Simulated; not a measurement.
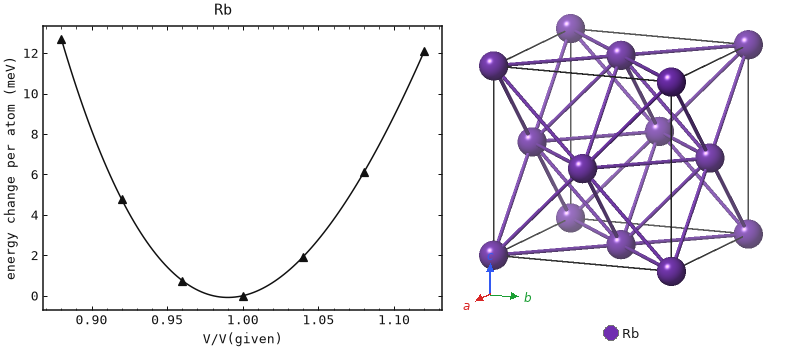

Plotted: energy change per atom against V/V(given) for Rb, space group Fm-3m (No. 225). The conventional cell is drawn beside the plot.

Starting cell:
```cif
data_structure
_symmetry_space_group_name_H-M 'P 1'
_symmetry_Int_Tables_number 1
_cell_length_a 4.8038
_cell_length_b 4.8038
_cell_length_c 4.8038
_cell_angle_alpha 60.000
_cell_angle_beta 60.000
_cell_angle_gamma 60.000
_cell_volume 78.39
loop_
_atom_site_label
_atom_site_type_symbol
_atom_site_fract_x
_atom_site_fract_y
_atom_site_fract_z
_atom_site_occupancy
Rb1 Rb 0.00000 0.00000 0.00000 1
```

How it was computed, with an electronic-structure code: plane-wave DFT, scalar-relativistic PAW made under PBE with cores redone for the functional, no dispersion; the given relaxed cell is scaled uniformly, energy at zero smearing counts from the unscaled cell, pressure at the given Fermi-Dirac smearing is positive in compression. Level: LDA, no spin polarisation.

```tsv
setting	value
wave cutoff	420 eV
smearing width	0.1 eV
k mesh	9×9×9
```

V(given) is 78.39 Å³/atom.

From this curve and the settings, what does the calculation give for the pressure at the same points?

The pressure falls from 0.53 GPa at V/V(given) 0.88 to −0.34 GPa at 1.12, and changes sign near 0.99.

| V/V(given) | pressure (GPa) |
| --- | --- |
| 0.88 | 0.53 |
| 0.92 | 0.31 |
| 0.96 | 0.13 |
| 1.00 | −0.03 |
| 1.04 | −0.15 |
| 1.08 | −0.25 |
| 1.12 | −0.34 |

Cost: 7 timed runs behind this took 0.72 to 1.1 s of wall time each (median 0.84 s), on 2 threads of Arm Neoverse V2. The hosts were shared, and the program was a development build.
